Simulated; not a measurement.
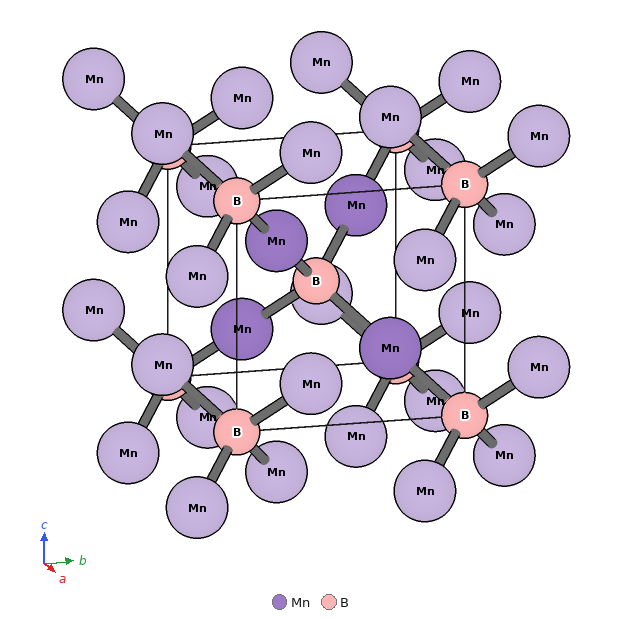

A ball-and-stick picture of a crystal structure, seen slightly off an axis. The parallelepiped is the conventional unit cell. Bonded atoms from the next cells complete the picture, in fainter colours. Cell: a = 4.40 Å, b = 4.40 Å, c = 4.40 Å, α = 90.00°, β = 90.00°, γ = 90.00°.

The structure comes from a random cell made by a generator, so it need not be a real form of the compound. Earlier steps of the study may have refined or changed the cell and positions. A calculation with the program used it as input.

What is this?

Its composition is Mn₂B. The lattice is primitive cubic and the space group Pn-3m (No. 224). Prototype: cuprite (Cu₂O) type. Cell content 4 Mn, 2 B; Z = 2. Mn is coordinated by two B in a linear arrangement at about 1.9 Å. The B atoms are each bonded to four Mn in a tetrahedral arrangement at about 1.9 Å. The bonds build a three-dimensional framework.

Results below were computed with DFT PBE, scalar-relativistic, plane waves, PAW; the settings were a kinetic-energy cutoff of 420 eV, an 8×8×8 k-point grid, Gaussian smearing of 0.1 eV, collinear spins.

Which atoms carry magnetic moments in this run, and how do they order?

The state reached is ferromagnetic. Sizes: Mn 2.5 μB; net moment 11.6 μB in the run's cell of 6 atoms.

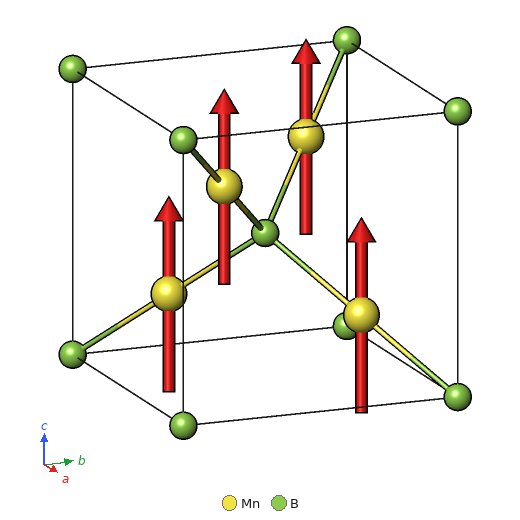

Site moments above 0.25 μB as arrows, small induced ones on non-metal atoms left out (red along the largest or up, blue against, purple across). The run's cell of 6 atoms is drawn.

Is the electronic structure metallic or gapped?

No gap: in this calculation bands cross the Fermi level.

How are the electrons shared out in a Bader analysis?

Mn +0.37 e; B -0.73 e.

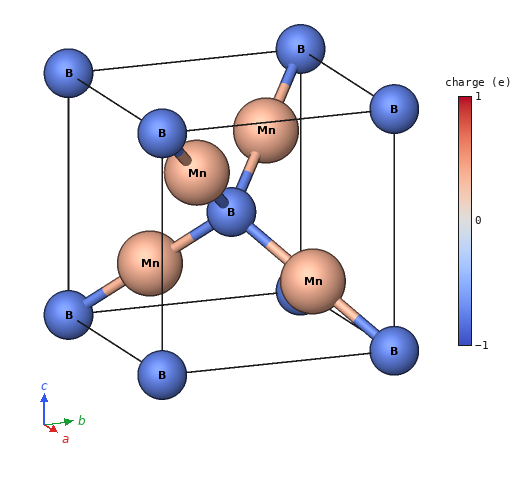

The atoms coloured by those charges. The run's cell of 6 atoms is drawn.

Is the structure in equilibrium?

Yes. All forces vanish to within 0.01 eV/Å. The pressure is 0.0 GPa, close to zero.

Time and hardware: the run behind this (6 atoms in its input, 2 SCF iterations) took 88 s on one thread of Intel Xeon 6975P-C (Granite Rapids), with a peak memory of 0.6 GiB. Launch command: `dft run input.yaml --threads 1 --pin off --max-ram 2560MiB --backend cpu --events-out ev --progress --plain --runs-dir out`. The host was shared with other jobs. The program was a development build.
